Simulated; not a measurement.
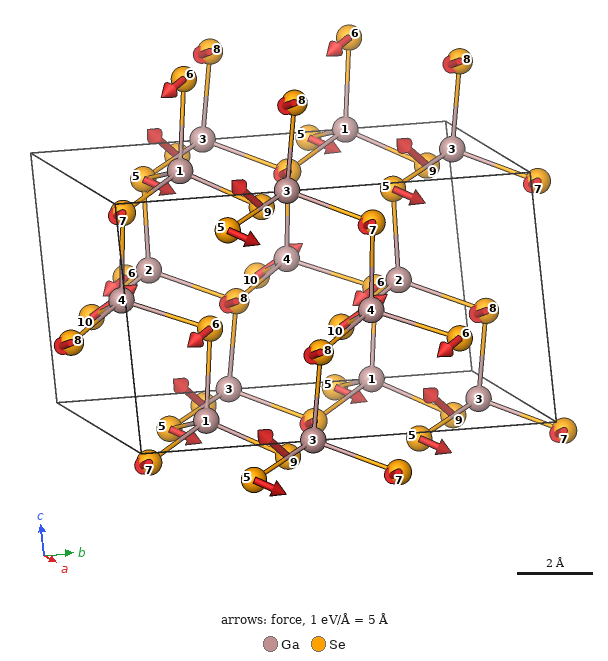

Starting geometry of crystalline Ga$_{2}$Se$_{3}$ (a generated structure, set up in Cc) with the computed forces as red arrows. The picture is a ball-and-stick view of the conventional cell (2 times the calculation's cell), seen slightly off an axis. Lengths and directions refer to the drawn axes.

All numbers below come from an electronic-structure code, DFT, PBE, plane-wave PAW, default files, scalar-relativistic. Settings: plane-wave cutoff 420 eV; k-point mesh 8 × 8 × 7; occupations fermi dirac; smearing width 0.02 eV; no spin polarisation; atoms relaxed in a fixed cell; force threshold 0.02 eV/Å; at most 60 steps.

### Is this structure relaxed? If not, where do the atoms go?

It isn't relaxed: the largest force vector, on Se atoms, is 0.32 eV/Å. The atoms end up moving mostly along the starting forces (cosine between the two patterns 0.91). The largest moves, 0.045 Å, are those of Se5, Se6, Se9 and Se10. Se5 goes roughly along [1 2 −1]. By element the largest moves are Se 0.045 Å, Ga 0.013 Å. The cell doesn't change. Some distances before and after: Ga1–Se9 2.395 → 2.371 Å, Ga3–Se9 2.384 → 2.362 Å, Ga3–Se8 2.504 → 2.487 Å, Ga1–Se6 2.501 → 2.485 Å. The space group stays Cc (No. 9). After 2 geometry steps the energy has fallen by 2.9 meV per atom. Largest force component: 0.22 eV/Å at the start, 0.0084 eV/Å at the end.

Run time: the run behind this (10 atoms in its input) took 1.7 min of wall time on 4 threads of AMD EPYC 9R14 (Zen 4), with a peak memory of 2.6 GiB. Command: `dft run input.yaml --threads 4 --pin off --max-ram 8192MiB --backend cpu --events-out ev --progress --plain --runs-dir out`. The host was shared, and the program was a development build.
